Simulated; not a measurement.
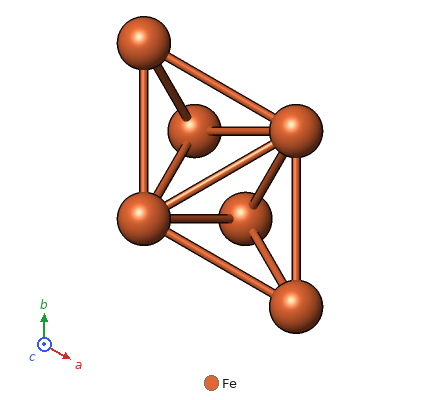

Fe (P6_3/mmc, No. 194): the geometry relaxed with DFT, LDA (PW92), plane waves (420 eV) with PAW, scalar-relativistic; the starting structure was generated, so it need not be a known form of this composition.

Space group P6_3/mmc (No. 194). a = 2.396 Å, b = 2.396 Å, c = 7.713 Å, α = 90.00°, β = 90.00°, γ = 120.00°
```
atom  site  symmetry       x       y       z
  Fe    2a      -3m.  0.0000  0.0000  0.0000
  Fe    2c      -6m2  0.3333  0.6667  0.2500
```

### What will an iDPC-like image along [001] show? Simulated as the projected potential of neutral atoms (B = 0.5 Å²) blurred by a 0.65 Å probe, the thin-sample limit of integrated differential phase contrast. The display is stretched by a gamma of 0.65; percentages refer to the linear signal. Shot noise was added.

The columns repeat on a hexagonal net with a repeat of 2.40 Å (plane group p6mm). The brightest columns hold 2 Fe per repeat; in falling brightness follow 1 Fe (about 35 %). Brightness is counted from the darkest point of the image. The shortest distance between visible columns is 1.38 Å in projection. Along the beam the structure repeats every 7.71 Å (by the cell; the image doesn't show it).

| column | atoms along the beam per repeat | peak brightness |
| --- | --- | --- |
| Fe | 2 Fe | 100 % |
| Fe | 1 Fe | 35 % |

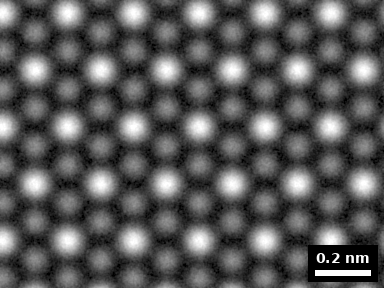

The simulated image.

The run behind this (4 atoms in its input) needed 2.1 min (wall time) on 2 threads of Intel Xeon Platinum 8375C (Ice Lake). The host was shared, and the program was a development build.
